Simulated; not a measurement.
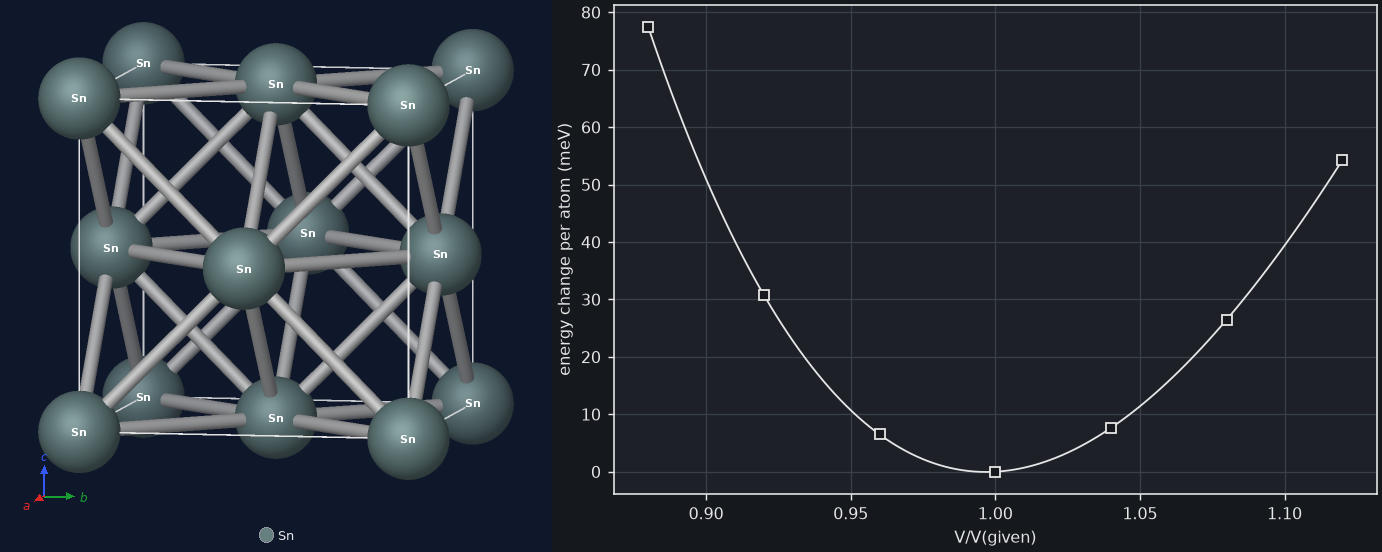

The figure shows the energy change per atom against V/V(given) for Sn, space group Fm-3m (No. 225). The conventional cell is drawn beside the plot.

The given structure:
```yaml
crystal:
  lattice:
    - [0.00000, 2.36783, 2.36783]
    - [2.36783, 0.00000, 2.36783]
    - [2.36783, 2.36783, 0.00000]
  atoms:
    - { symbol: Sn, position: [0.00000, 0.00000, 0.00000] }
```

Method: plane-wave DFT, scalar-relativistic PAW made under PBE with cores redone for the functional, no dispersion; the given relaxed cell is scaled uniformly, energy at zero smearing counts from the unscaled cell, pressure at the given Fermi-Dirac smearing is positive in compression. Level: PBEsol, no spin polarisation.

- wave cutoff: 420 eV
- smearing width: 0.1 eV
- k mesh: 13×13×13

V(given) is 26.55 Å³/atom.

This calculation gives: equilibrium volume 26.47 Å³/atom and bulk modulus 53.8 GPa.

Now the level changes from PBEsol to BLYP, each curve being scaled from that level's own relaxed cell. The second calculation uses k mesh 12×12×12. Predict the effect.

The equilibrium volume rises from 26.47 to 30.99 Å³/atom (+17 %) and the bulk modulus falls from 53.8 to 33.1 GPa (−38 %).

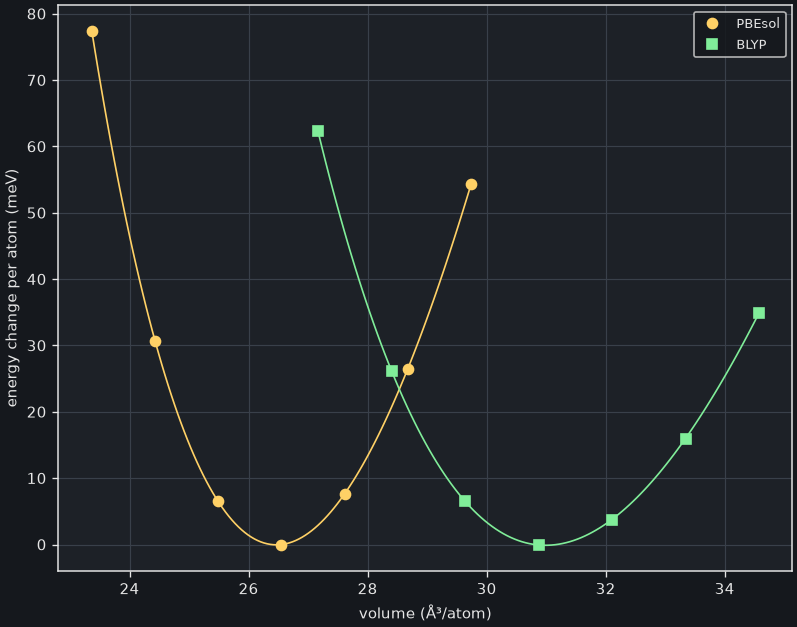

The two results together.

V0 and the bulk modulus come from third-order Birch–Murnaghan fits.

Wall-clock times: BLYP equation of state (7 runs), 0.76 to 1.1 s each; PBEsol equation of state (7 runs), 0.88 to 1.2 s each. They ran on 2 threads of Arm Neoverse V1. Launch command of the longest: `dft run input.yaml --threads 2 --pin off --max-ram 5120MiB --backend cpu --events-out ev --progress --plain --runs-dir out`. The times give a sense of scale, and aren't a controlled comparison. The hosts were shared with other jobs. The program was a development build.
